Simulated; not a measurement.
**Geometry relaxation, with input and output: P**

P (1 atom in the cell), computed with DFT PBE, scalar-relativistic, plane waves, PAW, no spin polarisation.

The structure was made by a generator, so it may or may not be a known phase. Figures and captions count atoms from 1; the log counts them from 0 in places.

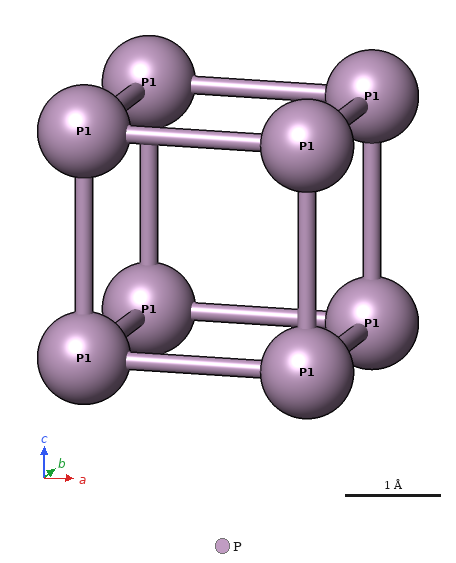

Figure 1. The structure as given in the input (ball-and-stick view of the cell of the calculation, seen slightly off an axis; atoms are numbered from 1 in the order of the input).

Summary:

| quantity | value |
| --- | --- |
| outcome | converged |
| space group (tolerance 0.01 Å) | Pm-3m (221) |
| electrons treated | 5 |
| free energy | −755.5924 eV |
| Fermi energy | 10.935 eV |
| gap on the k-point mesh | none (metallic) |
| pressure | 0.00 GPa |
| final volume | 14.66 Å³ |
| largest force (length of the vector) at the end | under 0.001 eV/Å |
| final cell | a = 2.447 Å, b = 2.447 Å, c = 2.447 Å, α = 90.00°, β = 90.00°, γ = 90.00° |
| hardware | 1 thread of Arm Neoverse V2, 24 GiB of memory available, shared host |
| wall time | 15 s |
| peak memory | 0.34 GiB |

Input:
```yaml
crystal:
  lattice:
    - [2.4442786287, 0.0, 0.0]
    - [0.0, 2.4442786287, 0.0]
    - [0.0, 0.0, 2.4442786287]
  atoms:
    - { symbol: P, position: [0.0, 0.0, 0.0] }
basis:
  ecutwfc: 420
kpoints:
  mp_grid: { grid: [24, 24, 24] }
hamiltonian:
  xc: pbe
scf:
  occupations: { method: fermi_dirac, width: 0.15 }
output:
  forces: true
  stress: true
  eigenvalues: true
  write_density: true
  write_potential: true
  elf: true
  volumetric_format: npy
relax:
  adjacent_minimum: "off"
  f_tol: 0.001
  max_steps: 60
  cell: { stress_tol: 0.01 }
```

Launched with:
```bash
dft run input.yaml --threads 1 --pin off --max-ram 2560MiB --backend cpu --events-out ev --progress --plain --runs-dir out
```

Log:
```
Engine: dft, aarch64-unknown-linux-gnu
Pseudopotentials: kind: paw
Pseudopotential: P, paw, valence charge 5, recommended cutoff 420 eV (normal), P.paw
Functional definition: PBE
  parameter kappa = 0.804
  parameter beta = 0.06672455060314922
  exchange = pbe_x(kappa = kappa, mu = beta*pi^2/3)
  correlation = pbe_c(beta = beta)
Crystal: 1 atoms, lattice volume = 14.603 Å³
Basis set: ecut = 420 eV, 257 PW (Γ), exchange–correlation on 36×36×36 points (8 copies of the dense FFT grid, shifted against one another)
Bands: 7, of which v1, the nominal top of the filled ones, is band 3 counted from 1 (2 counted from 0)
Symmetry: 48 space group operations
Space group: Pm-3m (ITA 221), of the structure as read, at distance tolerance 2.4e-5 Å
k-points: 455 of 13824
Non-local potential: P, projectors of the file, l = 0: 2, l = 1: 2, l = 2: 2
PAW form: soft (Blöchl's): semilocal exchange-correlation on the pseudo side does not see the compensation charge
PAW one-centre angular grid: P, 110 points (default); XC on 64 Gauss nodes
Initial density: superposition of atomic densities (neutral atoms: chi_scale 0, normalization atom), corrected by the library's trained network
Initial wavefunctions: pseudopotential atomic-orbital guess
Functional: x = pbe(κ = 0.804, μ = 0.2195149727645171), c = pbe(β = 0.06672455060314922)
SCF iter   1: F=—  HF=-755.592316 eV  |F-HF|=—  |Δ(HF+E_count)|=         —  Δρ=2.16e-3  dr2=4.98e-4  ethr=1.77e-3  ⟨swp⟩=5.8  Hψ=29153  notcnv=0
preconditioner: auto → none  [metal: Δε(μ)=0.016 eV  Ē_g=15.775 eV  σ=0.150 eV  W_gap=0.03  n_scr=0 (ndim 8)  ℏωp=21.7 eV  f_vac=0.000  D(μ)=0.36/eV (n_scr^D=0)]
SCF iter   2: F=—  HF=-755.592340 eV  |F-HF|=—  |Δ(HF+E_count)|=   2.46e-5  Δρ=9.62e-4  dr2=6.84e-5  ethr=9.96e-6  ⟨swp⟩=1.8  Hψ=7377  notcnv=0
SCF iter   3: F=—  HF=-755.592362 eV  |F-HF|=—  |Δ(HF+E_count)|=   2.18e-5  Δρ=1.96e-4  dr2=3.26e-6  ethr=1.37e-6  ⟨swp⟩=1.0  Hψ=3149  notcnv=0
iter 4 did not close the SCF: its close was put off for the readings that it lacked (scf_convergence_deferred on its scf_iter line)
SCF iter   4: F=-755.592363 eV  HF=-755.592363 eV  |F-HF|=5.92e-9  |Δ(HF+E_count)|=   1.07e-6  Δρ=1.40e-5  dr2=2.97e-8  ethr=6.53e-8  ⟨swp⟩=1.3  Hψ=3351  notcnv=0
iter 5 did not close the SCF: its close was put off for the readings that it lacked (scf_convergence_deferred on its scf_iter line)
SCF iter   5: F=-755.592363 eV  HF=-755.592363 eV  |F-HF|=1.26e-10  |Δ(HF+E_count)|=   5.99e-9  Δρ=2.13e-6  dr2=6.57e-10  ethr=5.95e-10  ⟨swp⟩=2.2  Hψ=4245  notcnv=0
SCF iter   6: F=-755.592363 eV  HF=-755.592363 eV  |F-HF|=1.82e-12  |Δ(HF+E_count)|=  4.43e-11  Δρ=1.56e-7  dr2=3.54e-12  ethr=1.31e-11  ⟨swp⟩=5.7  Hψ=19655  notcnv=0
SCF 1 converged in 6 iterations: F = -755.592363 eV  dr2 = 3.54e-12
  greatest PAW one-centre occupation: 0.801 electrons in one spin orbital (limit 2), on the P atom at site 0 (counted from 0), in its partial waves of l = 0
relax step   1: F+E_penalty+E_count = -755.59236328 eV  Δ(F+E_penalty+E_count) = +0.000e0 eV  max|allowed force component| = 0.000e0 eV/Å  Δτ_max = 0.0000 Å  P = +0.387 GPa  Ω = 14.603 Å³  (6 SCF iters, dr2 threshold 1.00e-7 eV, accepted)
Crystal: 1 atoms, lattice volume = 14.634 Å³
Initial density: handed on by an earlier stage of this run
Initial wavefunctions: those handed on with the density
iter 1 solved again at ethr=2.95e-8 eV; its pass at ethr=3.10e-3 eV (dr2=1.47e-6 eV) is discarded
SCF iter   1: F=—  HF=-755.592413 eV  |F-HF|=—  |Δ(HF+E_count)|=         —  Δρ=1.14e-4  dr2=1.51e-6  ethr=2.95e-8  ⟨swp⟩=2.4  Hψ=29837  notcnv=0
preconditioner: auto → none  [metal: Δε(μ)=0.015 eV  Ē_g=15.756 eV  σ=0.150 eV  W_gap=0.02  n_scr=0 (ndim 8)  ℏωp=21.7 eV  f_vac=0.000  D(μ)=0.36/eV (n_scr^D=0)]
SCF iter   2: F=—  HF=-755.592410 eV  |F-HF|=—  |Δ(HF+E_count)|=   2.65e-6  Δρ=5.66e-5  dr2=3.50e-7  ethr=2.95e-8  ⟨swp⟩=1.0  Hψ=3185  notcnv=0
SCF iter   3: F=-755.592410 eV  HF=-755.592410 eV  |F-HF|=4.36e-10  |Δ(HF+E_count)|=   4.30e-8  Δρ=2.76e-6  dr2=6.75e-10  ethr=2.00e-9  ⟨swp⟩=8.6  Hψ=18293  notcnv=0
SCF 2 converged in 3 iterations: F = -755.592410 eV  dr2 = 6.75e-10
relax step   2: F+E_penalty+E_count = -755.59241024 eV  Δ(F+E_penalty+E_count) = -4.696e-5 eV  max|allowed force component| = 0.000e0 eV/Å  Δτ_max = 0.0000 Å  P = +0.164 GPa  Ω = 14.634 Å³  energy of the carried Pulay correction = -5.025e-6 eV  (3 SCF iters, dr2 threshold 1.00e-7 eV, accepted)
Crystal: 1 atoms, lattice volume = 14.656 Å³
iter 1 solved again at ethr=1.65e-8 eV; its pass at ethr=3.10e-3 eV (dr2=8.25e-7 eV) is discarded
SCF iter   1: F=—  HF=-755.592421 eV  |F-HF|=—  |Δ(HF+E_count)|=         —  Δρ=8.52e-5  dr2=8.47e-7  ethr=1.65e-8  ⟨swp⟩=2.5  Hψ=29847  notcnv=0
preconditioner: auto → none  [metal: Δε(μ)=0.021 eV  Ē_g=15.742 eV  σ=0.150 eV  W_gap=0.03  n_scr=0 (ndim 8)  ℏωp=21.7 eV  f_vac=0.000  D(μ)=0.36/eV (n_scr^D=0)]
SCF iter   2: F=—  HF=-755.592418 eV  |F-HF|=—  |Δ(HF+E_count)|=   2.72e-6  Δρ=4.27e-5  dr2=1.99e-7  ethr=1.65e-8  ⟨swp⟩=1.0  Hψ=3185  notcnv=0
SCF iter   3: F=-755.592418 eV  HF=-755.592418 eV  |F-HF|=2.48e-10  |Δ(HF+E_count)|=   2.91e-8  Δρ=1.94e-6  dr2=3.32e-10  ethr=1.35e-9  ⟨swp⟩=8.1  Hψ=17443  notcnv=0
SCF 3 converged in 3 iterations: F = -755.592418 eV  dr2 = 3.32e-10
relax step   3: F+E_penalty+E_count = -755.59241805 eV  Δ(F+E_penalty+E_count) = -7.807e-6 eV  max|allowed force component| = 0.000e0 eV/Å  Δτ_max = 0.0000 Å  P = +0.001 GPa  Ω = 14.656 Å³  energy of the carried Pulay correction = -8.728e-6 eV  (3 SCF iters, dr2 threshold 6.73e-8 eV, accepted)
Initial wavefunctions: pseudopotential atomic-orbital guess (no wavefunctions were taken with the density)
iter 1 solved again at ethr=2.19e-7 eV; its pass at ethr=3.10e-3 eV (dr2=1.09e-5 eV) is discarded
SCF iter   1: F=—  HF=-755.592431 eV  |F-HF|=—  |Δ(HF+E_count)|=         —  Δρ=3.21e-6  dr2=4.25e-10  ethr=2.19e-7  ⟨swp⟩=3.3  Hψ=38725  notcnv=0
eigensolver tolerance schedule: the retry pair's looser diagonalisation over-reported the residual by 25721.99 of it (diagonalisation noise at an unbounded share of the residual, at the tolerance the schedule requests for it); recorded, not acted on — ethr = c·dr2/N_el stays at c = 1.0e-1
SCF iter   2: F=—  HF=-755.592428 eV  |F-HF|=—  |Δ(HF+E_count)|=   3.12e-6  Δρ=1.71e-6  dr2=1.32e-10  ethr=8.50e-12  ⟨swp⟩=2.8  Hψ=5053  notcnv=0
SCF iter   3: F=—  HF=-755.592428 eV  |F-HF|=—  |Δ(HF+E_count)|=  3.44e-10  Δρ=2.16e-7  dr2=1.65e-12  ethr=2.64e-12  ⟨swp⟩=2.4  Hψ=4431  notcnv=0
SCF iter   4: F=-755.592428 eV  HF=-755.592428 eV  |F-HF|=3.41e-13  |Δ(HF+E_count)|=  7.96e-13  Δρ=8.49e-8  dr2=2.48e-13  ethr=1.00e-12  ⟨swp⟩=6.0  Hψ=14861  notcnv=0
SCF 4 converged in 4 iterations: F = -755.592428 eV  dr2 = 2.48e-13
relax step   4: F+E_penalty+E_count = -755.59242774 eV  Δ(F+E_penalty+E_count) = -9.692e-6 eV  max|allowed force component| = 0.000e0 eV/Å  Δτ_max = 0.0000 Å  P = +0.003 GPa  Ω = 14.656 Å³  stress off target by 2.89e-3 GPa  SCF on the basis re-selected at this cell (its energy is not comparable with the rows above)  (4 SCF iters)
```

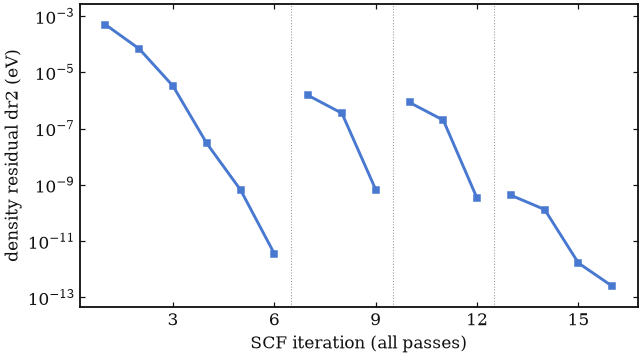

Figure 2. Convergence of the self-consistent field: density residual dr2 against the SCF iteration. The dotted lines part the SCF passes of the relaxation: geometry steps, rejected trials and re-solves on a re-selected basis. The passes take 6, 3, 3 and 4 iterations.

```
basis re-selected at this cell: Δ(F+E_penalty+E_count) = -9.692e-6 eV, ΔP = +0.002 GPa vs the last step (what re-selecting the basis moved, of the pressure what is left beyond the Pulay correction that the steps carried, after the strain that the cell walked since its last selection, with what the two solves' SCF thresholds leave and, on support functions, any second-order correction that the steps lacked; it is no measure of the basis error at this ecutwfc). This SCF's stress stands 2.89e-3 GPa from its target on what of the cell is left free (relax.cell.stress_tol is 1.00e-2 GPa) and its largest allowed force component is 0.00e0 eV/Å (relax.f_tol is 1.00e-3 eV/Å): within both
SCF converged after 4 iterations
Free energy (F): -755.592428 eV
Harris-Foulkes:  -755.592428 eV  (|F-HF|=3.41e-13)
Internal energy: -755.566566 eV  (E = F + TS)
E sigma→0 (E₀):  -755.579497 eV
Entropy (-TS):   -0.025861 eV (-25.861 meV/atom)
Fermi energy:    10.934593 eV
--- Per-component energies (eV) ---
  E_band       = 21.056384
  E_kinetic    = 71.348284
  E_local      = -25.957475  (includes V_loc(G=0)·N_el)
  E_nonlocal   = 33.261096
  E_hartree    = 5.735140
  E_xc         = -62.072161
  E_vxc        = -61.645599  (∫ρ·V_xc dr)
  E_paw        = -569.194288  (= ΣΔE_a)
  E_vpaw       = -7.420203  (= ΣTr[D̂ρ^β])
  E_aug_tail   = 0.000003  (compensation charges beyond the density's cutoff)
  E_ewald      = -208.687165
  E_smearing   = -0.025861  (= −TS)
  E_closure    = 0.000000  (closes the sum)
  Σ components = -755.592428   (vs F -755.592428, Δ=0.00e0)
--- Forces (eV/Å), atoms counted from 1 ---
  atom   1  P      0.00000000    -0.00000000     0.00000000
  max |Σ_I F_I| component: 2.57e-33 eV/Å
--- Stress (GPa, compression-positive) ---
        0.002895       0.000000      -0.000000
        0.000000       0.002895      -0.000000
       -0.000000      -0.000000       0.002895
  P = ⅓ Tr σ = 0.0029 GPa (0.029 kbar)
--- Band table (eV; the first three rows and the last of 455) ---
  k-point 0: bands = ["-5.5144", "15.9034", "15.9034", "15.9034", "17.6546", "17.6546", "25.1179"]
  k-point 1: bands = ["-5.4750", "15.0121", "15.9344", "15.9344", "17.6856", "18.4958", "25.2524"]
  k-point 2: bands = ["-5.3570", "13.5825", "16.0269", "16.0269", "17.7779", "19.7587", "25.6684"]
  k-point 454: bands = ["8.7431", "8.7431", "8.7431", "9.1867", "15.5864", "15.5864", "15.5864"]
--- Relaxed structure (3 steps of the walk, 3 accepted, 1 SCFs on fresh bases) ---
  F+E_penalty+E_count = -755.59242774 eV   max|allowed force component| = 0.000e0 eV/Å   (the final SCF, on the basis selected at the relaxed cell)
  cell:  # Å, volume = 14.6559 Å³
    - [2.447208351218516, 8.185202263645754e-33, 8.024708101613484e-36]
    - [8.185202263645754e-33, 2.447208351218516, -8.024708101613484e-36]
    - [0.0, -8.024708101613484e-36, 2.447208351218516]
  atoms:
    - { symbol: P, position: [0.0, 0.0, 0.0] }
```

Trajectory as extended XYZ (Å, eV, eV/Å), 4 frames, from step=1 to step=4:
```
1
Lattice="2.4443 0.0000 0.0000 0.0000 2.4443 0.0000 0.0000 0.0000 2.4443" Properties=species:S:1:pos:R:3:forces:R:3 step=1 energy=-755.59236 pressure_GPa=0.39
P     0.0000    0.0000    0.0000    0.0000   0.0000   0.0000
1
Lattice="2.4460 0.0000 0.0000 0.0000 2.4460 0.0000 0.0000 0.0000 2.4460" Properties=species:S:1:pos:R:3:forces:R:3 step=2 energy=-755.59241 pressure_GPa=0.16
P     0.0000    0.0000    0.0000    0.0000   0.0000   0.0000
1
Lattice="2.4472 0.0000 0.0000 0.0000 2.4472 0.0000 0.0000 0.0000 2.4472" Properties=species:S:1:pos:R:3:forces:R:3 step=3 energy=-755.59242 pressure_GPa=0.00
P     0.0000    0.0000    0.0000    0.0000   0.0000   0.0000
1
Lattice="2.4472 0.0000 0.0000 0.0000 2.4472 0.0000 0.0000 0.0000 2.4472" Properties=species:S:1:pos:R:3:forces:R:3 step=4 energy=-755.59243 pressure_GPa=0.00
P     0.0000    0.0000    0.0000    0.0000   0.0000   0.0000
```

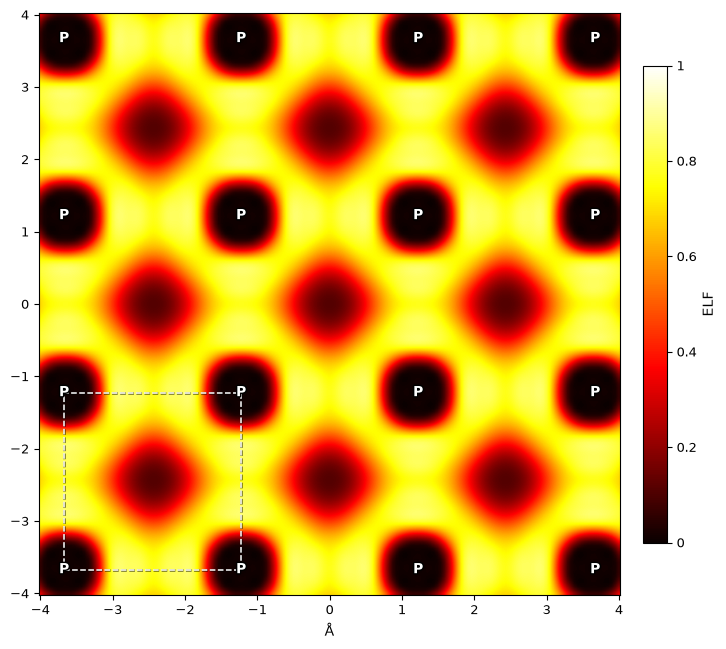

Figure 3. Electron localisation function on the (100) plane of the conventional cell. The plane passes through P nuclei. In a PAW calculation such maps are meaningful between the atoms, not at the nuclei.

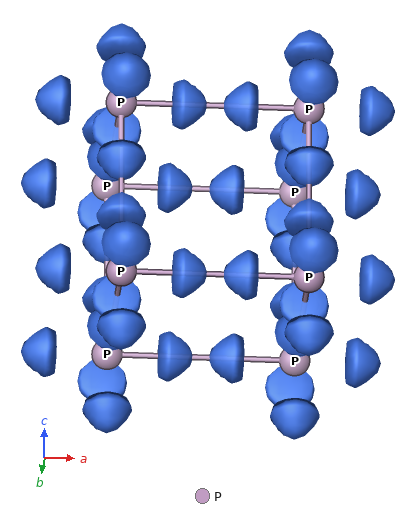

Figure 4. Isosurface of the electron localisation function at 0.8 (blue), seen at an oblique angle. Only the valence region is drawn (cores and ρ < 0.01 e/Å³ removed). Sticks mark near contacts. The outline is the cell set on symmetry axes. The ELF exceeds this value in six regions between bonded P–P atoms (shared pairs), counted in one cell of 1 atoms. Profiles from the grid: P–P (2.45 Å): the ELF peaks at about 0.85 between the atoms (localised, shared-pair bonding).
